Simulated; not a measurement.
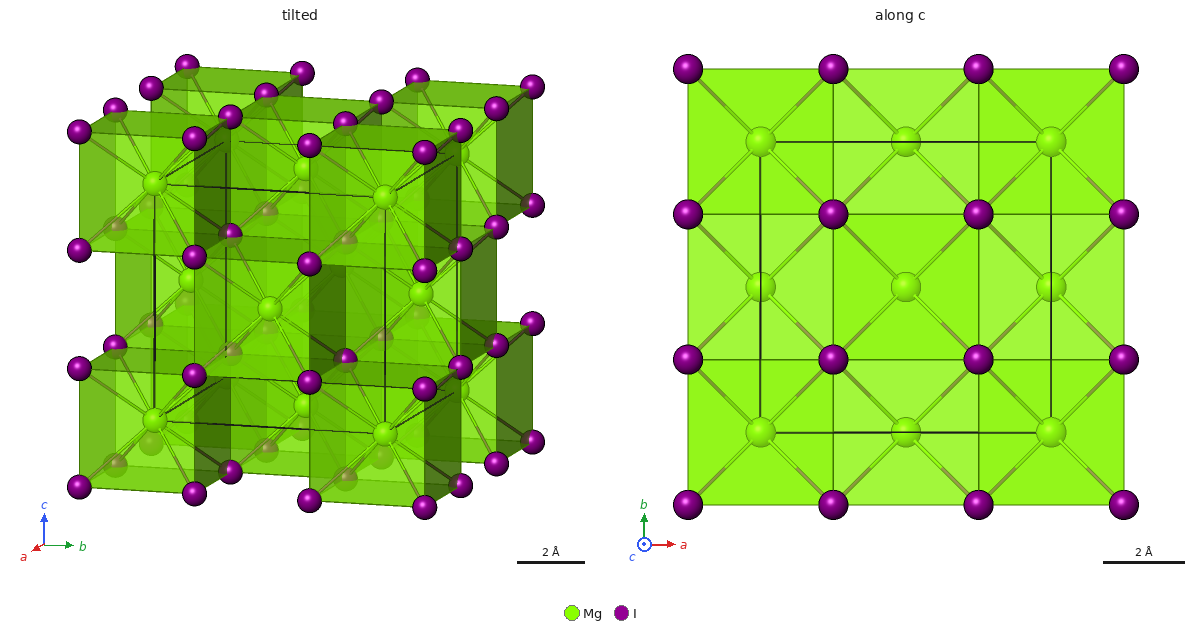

We look at a polyhedral model of the crystal slightly off an axis and along the c axis. The lines enclose the conventional unit cell; boundary atoms appear with their images. Some atoms of the next cells are drawn as well.

MgI2, fluorite (CaF₂ type), space group Fm-3m (No. 225), a = 7.243 Å, b = 7.243 Å, c = 7.243 Å, α = 90.00°, β = 90.00°, γ = 90.00°. The structure was taken from a structure type filled with these elements by a generator (whether the compound takes this form wasn't checked). The cell was then strained or its atoms displaced on purpose. The program was used for an electronic-structure calculation on it.

This one geometry was computed with an electronic-structure code (DFT, plane waves, PAW) at three levels of theory: HSE06, r2SCAN and PBE. It was relaxed with r2SCAN and then strained.

### How does the band gap change with the level of theory?

PBE: a gap of 0.76 eV, direct; r2SCAN: a gap of 1.19 eV, direct; HSE06: a gap of 1.49 eV, direct.

### Collect the results in a table.

| level | cutoff (eV) | k-mesh of the run's cell | gap (eV) | pressure (GPa) |
| --- | --- | --- | --- | --- |
| HSE06 | 420 | 4×4×4 | 1.49 | 3.7 |
| r2SCAN | 500 | 6×6×6 | 1.19 | 4.3 |
| PBE | 420 | 6×6×6 | 0.76 | 4.4 |

Gaps are taken on the k-mesh or band path of each run.

Wall times with 3 atoms in the input: PBE single point, 1.4 s; r2SCAN single point, 3 s; HSE06 single point, 31 s. They ran on 4 threads (processor not recorded). This isn't a like-for-like benchmark. The program was a development build.
